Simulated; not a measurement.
**What a change does: band-structure calculation on CaO**

System: CaO (R-3m, 2 atoms in the cell).
Method of run 1: DFT, r2SCAN, plane waves, PAW, no spin polarisation.

The structure was built on a prototype by a generator. The geometry comes from this level: r2SCAN (a point of a series of strains). Text and figures count atoms from 1; the logs count them from 0 in places.

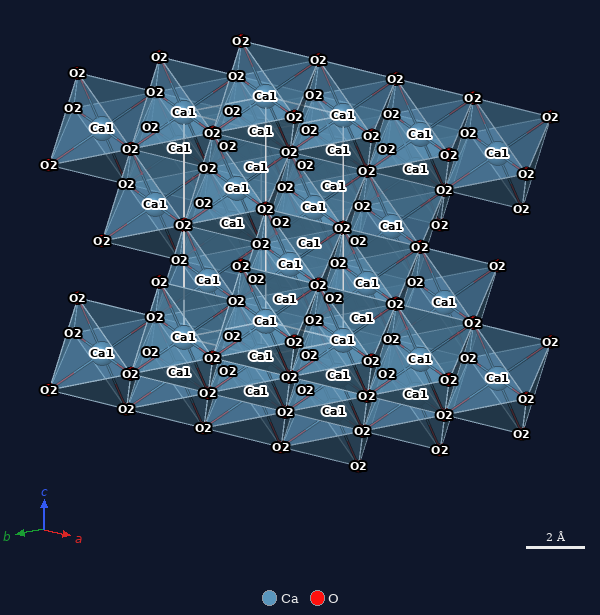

The input geometry (polyhedral view of the cell 3 times as large as that of the calculation, set on its symmetry axes, repeated 3 × 2 × 1, seen at an oblique angle; polyhedra are completed across the faces of the cell; atoms are numbered from 1 in the order of the input).

**The input, run 1**
```yaml
crystal:
  lattice:
    - [0.1225927622, 2.4033821821, 2.4033821821]
    - [2.4033821821, 0.1225927622, 2.4033821821]
    - [2.4033821821, 2.4033821821, 0.1225927622]
  atoms:
    - { symbol: Ca, position: [0.0, 0.0, 0.0] }
    - { symbol: O, position: [0.5, 0.5, 0.5] }
kpoints:
  mp_grid: { grid: [10, 10, 10] }
  band_path:
    path:
      - [0.0, 0.0, 0.0]
      - [0.5, 0.0, 0.5]
      - [0.625, 0.25, 0.625]
      - [0.375, 0.375, 0.75]
      - [0.5, 0.5, 0.5]
      - [0.5, 0.25, 0.75]
      - [0.0, 0.5, 0.5]
    npoints: 1
hamiltonian:
  xc: r2scan
scf:
  occupations: { method: fixed }
  n_extra_bands: 4
output:
  forces: true
  stress: true
  eigenvalues: true
```

Launched with:
```bash
dft run input.yaml --threads 4 --pin off --max-ram 3686MiB --backend cpu --events-out ev --progress --plain --runs-dir out
```

Hardware: 4 threads of an x86-64 CPU, shared host.

**Output, shortened to warnings, some set-up lines, iterations and results (run 1)**
```
Basis set: ecut = 500 eV, 653 PW (Γ), exchange–correlation on 100×100×100 points (64 copies of the dense FFT grid, shifted against one another)
Symmetry: 12 space group operations
k-points: 116 of 1000
Initial density: superposition of atomic densities (neutral atoms: chi_scale 0, normalization atom), corrected by the library's trained network
[...]
SCF iter   1: F=—  HF=-2393.898174 eV  |F-HF|=—  |Δ(HF+E_count)|=         —  Δρ=1.11e-2  dr2=3.76e-2  dr2_τ=7.14e-2  ethr=1.77e-3  ⟨swp⟩=4.6  Hψ=8309  notcnv=0  defer=68
SCF iter   2: F=—  HF=-2393.985737 eV  |F-HF|=—  |Δ(HF+E_count)|=   8.76e-2  Δρ=9.55e-3  dr2=1.29e-2  dr2_τ=3.28e-3  ethr=2.35e-4  ⟨swp⟩=2.1  Hψ=3090  notcnv=0  defer=184
SCF iter   3: F=—  HF=-2393.982782 eV  |F-HF|=—  |Δ(HF+E_count)|=   2.95e-3  Δρ=2.54e-3  dr2=8.00e-4  dr2_τ=8.20e-5  ethr=8.06e-5  ⟨swp⟩=2.0  Hψ=1976  notcnv=0  defer=228
SCF iter   4: F=—  HF=-2393.982699 eV  |F-HF|=—  |Δ(HF+E_count)|=   8.36e-5  Δρ=5.48e-4  dr2=2.50e-5  dr2_τ=9.22e-6  ethr=5.00e-6  ⟨swp⟩=2.7  Hψ=2288  notcnv=0  defer=229
SCF iter   5: F=—  HF=-2393.982702 eV  |F-HF|=—  |Δ(HF+E_count)|=   3.45e-6  Δρ=7.23e-5  dr2=2.89e-7  dr2_τ=1.05e-7  ethr=1.56e-7  ⟨swp⟩=2.0  Hψ=1755  notcnv=0  defer=14
SCF iter   6: F=-2393.982702 eV  HF=-2393.982702 eV  |F-HF|=1.01e-9  |Δ(HF+E_count)|=   3.58e-7  Δρ=7.26e-6  dr2=4.71e-9  dr2_τ=1.10e-9  ethr=6.25e-10  ⟨swp⟩=6.7  Hψ=8504  …
SCF 1 converged in 6 iterations: F = -2393.982702 eV  dr2 = 4.71e-9
NSCF: frozen V_eff on 7 k-points
SCF converged after 6 iterations
Free energy (F): -2393.982702 eV
Harris-Foulkes:  -2393.982702 eV  (|F-HF|=1.01e-9)
Internal energy: -2393.982702 eV  (E = F + TS)
E sigma→0 (E₀):  -2393.982702 eV
Fermi energy:    8.395736 eV
--- Per-component energies (eV) ---
  E_band       = -97.919963
  E_kinetic    = 459.927787
  E_local      = -848.509667  (includes V_loc(G=0)·N_el)
  E_nonlocal   = 110.758579
  E_hartree    = 281.751900
  E_xc         = -213.125014
  E_vxc        = -303.771016  (∫ρ·V_xc dr)
  E_paw        = -1023.958521  (= ΣΔE_a)
  E_vpaw       = -98.390081  (= ΣTr[D̂ρ^β])
  E_aug_tail   = 0.001036  (compensation charges beyond the density's cutoff)
  E_vtau       = 18.559367  (kinetic-family band-sum trace: ∫τ·v_τ [+ j·A + Jᵃ·Aᵃ] dr)
  E_ewald      = -1160.576195
  E_core_change = -0.252606  (= ΣΔE_core)
  E_smearing   = -0.000000  (= −TS)
  E_closure    = -0.000000  (closes the sum)
  Σ components = -2393.982702   (vs F -2393.982702, Δ=0.00e0)
--- Forces (eV/Å), atoms counted from 1 ---
  atom   1  Ca    -0.00000000    -0.00000000    -0.00000000
  atom   2  O      0.00000000    -0.00000000    -0.00000000
  max |Σ_I F_I| component: 1.42e-29 eV/Å
--- Stress (GPa, compression-positive) ---
        9.499116      -4.750265      -4.750265
       -4.750265       9.499116      -4.750265
       -4.750265      -4.750265       9.499116
  P = ⅓ Tr σ = 9.4991 GPa (94.991 kbar)
```

For run 2 the input was changed thus:
```diff
-  xc: r2scan
+  xc: pbe
-  occupations: { method: fixed }
+  occupations: { method: fermi_dirac, width: 0.02 }
```

Predict how the results change.

The total energies belong to different methods, so their difference says nothing on which is more stable or more accurate. The gap on the mesh goes from 4.01 to 3.47 eV. The pressure goes from 9.50 to 11.91 GPa. The functional changes from r2SCAN to PBE. The SCF takes 7 iterations against 6. The default cutoff goes from 500 to 420 eV with the change. The plane waves at Γ go from 653 to 507.

**Output, shortened to warnings, some set-up lines, iterations and results (run 2)**
```
Basis set: ecut = 420 eV, 507 PW (Γ), exchange–correlation on 48×48×48 points (8 copies of the dense FFT grid, shifted against one another)
Symmetry: 12 space group operations
k-points: 116 of 1000
Initial density: superposition of atomic densities (neutral atoms: chi_scale 0, normalization atom), corrected by the library's trained network
[...]
SCF iter   1: F=—  HF=-2387.579308 eV  |F-HF|=—  |Δ(HF+E_count)|=         —  Δρ=7.33e-4  dr2=4.45e-5  ethr=1.77e-3  ⟨swp⟩=7.9  Hψ=10169  notcnv=0
SCF iter   2: F=—  HF=-2387.579300 eV  |F-HF|=—  |Δ(HF+E_count)|=   7.87e-6  Δρ=8.44e-4  dr2=1.72e-4  ethr=2.78e-7  ⟨swp⟩=2.8  Hψ=3648  notcnv=0
SCF iter   3: F=—  HF=-2387.579285 eV  |F-HF|=—  |Δ(HF+E_count)|=   1.56e-5  Δρ=2.69e-4  dr2=1.24e-5  ethr=2.78e-7  ⟨swp⟩=2.0  Hψ=1852  notcnv=0
SCF iter   4: F=—  HF=-2387.579316 eV  |F-HF|=—  |Δ(HF+E_count)|=   3.14e-5  Δρ=6.43e-5  dr2=3.95e-7  ethr=7.76e-8  ⟨swp⟩=3.0  Hψ=2320  notcnv=0
SCF iter   5: F=—  HF=-2387.579318 eV  |F-HF|=—  |Δ(HF+E_count)|=   1.47e-6  Δρ=6.84e-5  dr2=1.07e-6  ethr=2.47e-9  ⟨swp⟩=2.0  Hψ=2204  notcnv=0
SCF iter   6: F=—  HF=-2387.579317 eV  |F-HF|=—  |Δ(HF+E_count)|=   2.22e-7  Δρ=2.24e-5  dr2=1.12e-7  ethr=2.47e-9  ⟨swp⟩=2.0  Hψ=1740  notcnv=0
SCF iter   7: F=-2387.579317 eV  HF=-2387.579317 eV  |F-HF|=6.42e-9  |Δ(HF+E_count)|=   2.53e-8  Δρ=5.97e-6  dr2=7.96e-9  ethr=6.25e-10  ⟨swp⟩=3.9  Hψ=4000  notcnv=0
SCF 1 converged in 7 iterations: F = -2387.579317 eV  dr2 = 7.96e-9
NSCF: frozen V_eff on 7 k-points
SCF converged after 7 iterations
Free energy (F): -2387.579317 eV
Harris-Foulkes:  -2387.579317 eV  (|F-HF|=6.42e-9)
Internal energy: -2387.579317 eV  (E = F + TS)
E sigma→0 (E₀):  -2387.579317 eV
Fermi energy:    10.471574 eV
--- Per-component energies (eV) ---
  E_band       = -84.461102
  E_kinetic    = 459.138348
  E_local      = -848.951440  (includes V_loc(G=0)·N_el)
  E_nonlocal   = 111.842935
  E_hartree    = 281.709685
  E_xc         = -214.105050
  E_vxc        = -269.476442  (∫ρ·V_xc dr)
  E_paw        = -1016.640043  (= ΣΔE_a)
  E_vpaw       = -100.434490  (= ΣTr[D̂ρ^β])
  E_aug_tail   = 0.002444  (compensation charges beyond the density's cutoff)
  E_ewald      = -1160.576195
  E_smearing   = -0.000000  (= −TS)
  E_closure    = 0.000000  (closes the sum)
  Σ components = -2387.579317   (vs F -2387.579317, Δ=0.00e0)
--- Forces (eV/Å), atoms counted from 1 ---
  atom   1  Ca    -0.00000000     0.00000000     0.00000000
  atom   2  O      0.00000000     0.00000000     0.00000000
  max |Σ_I F_I| component: 8.41e-30 eV/Å
--- Stress (GPa, compression-positive) ---
       11.910631      -4.575206      -4.575206
       -4.575206      11.910631      -4.575206
       -4.575206      -4.575206      11.910631
  P = ⅓ Tr σ = 11.9106 GPa (119.106 kbar)
```

**The two runs side by side**

| quantity | run 1 | run 2 |
| --- | --- | --- |
| outcome | converged | converged |
| free energy per atom (eV) | −1196.9914 | −1193.7897 |
| gap on the mesh (eV) | 4.01 | 3.47 |
| pressure (GPa) | 9.50 | 11.91 |
| largest force (eV/Å) | 0.000 | 0.000 |
| SCF iterations | 6 | 7 |
| irreducible k-points | 116 | 116 |
| plane waves at Γ | 653 | 507 |
| wall time (shared host) | 3.1 s | 1.9 s |

For run 1: The cell is under a pressure of 9.5 GPa at this level, so it is not at its volume of zero pressure. For run 2: The cell is under a pressure of 11.9 GPa at this level, so it is not at its volume of zero pressure.
